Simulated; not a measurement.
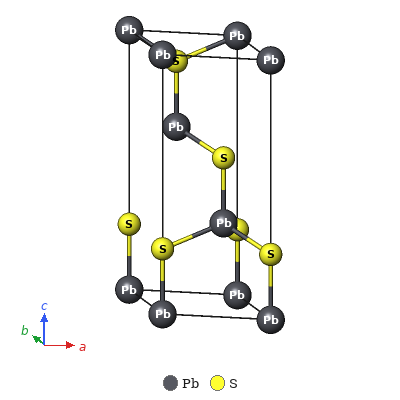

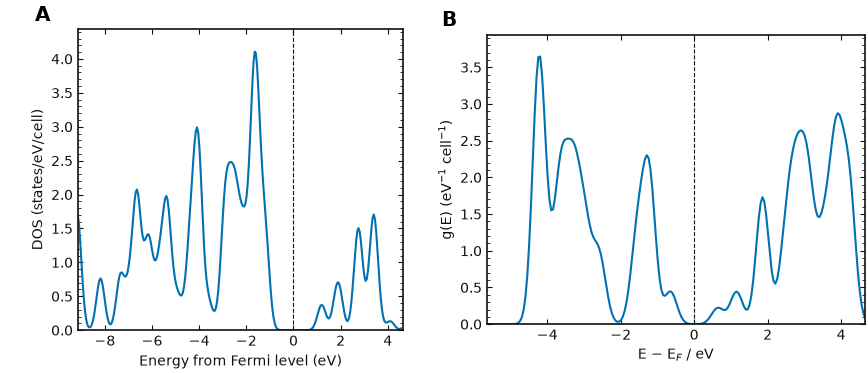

The first picture shows a structure, the second two computed total densities of states of different materials (energies from the Fermi level, put mid-gap where there is a gap; curves built from the levels of the k mesh are broadened by Gaussians of 0.3 to 0.4 eV). The structure was calculated with DFT, HSE06, plane waves, PAW, no spin polarisation.

**Which plot belongs to the structure shown?**

B. The structure is PbS, space group R3m, 2 atoms in the cell, zincblende type, epitaxial (111) strain +0.4%, and the calculation gives a gap of 1.3 eV. The other plot: A is SiS₂, space group P-3m1, 3 atoms in the cell, 1T (CdI2) bulk type, hydrostatic strain +2.9% (HSE06, gap 2.3 eV).

Run times: of two timed runs behind this (HSE06 single point; inputs of 2 to 3 atoms), the shorter took 21 s of wall time and the longer 22 s, on 4 threads of Arm Neoverse V2. The hosts were shared with other jobs. The program was a development build.
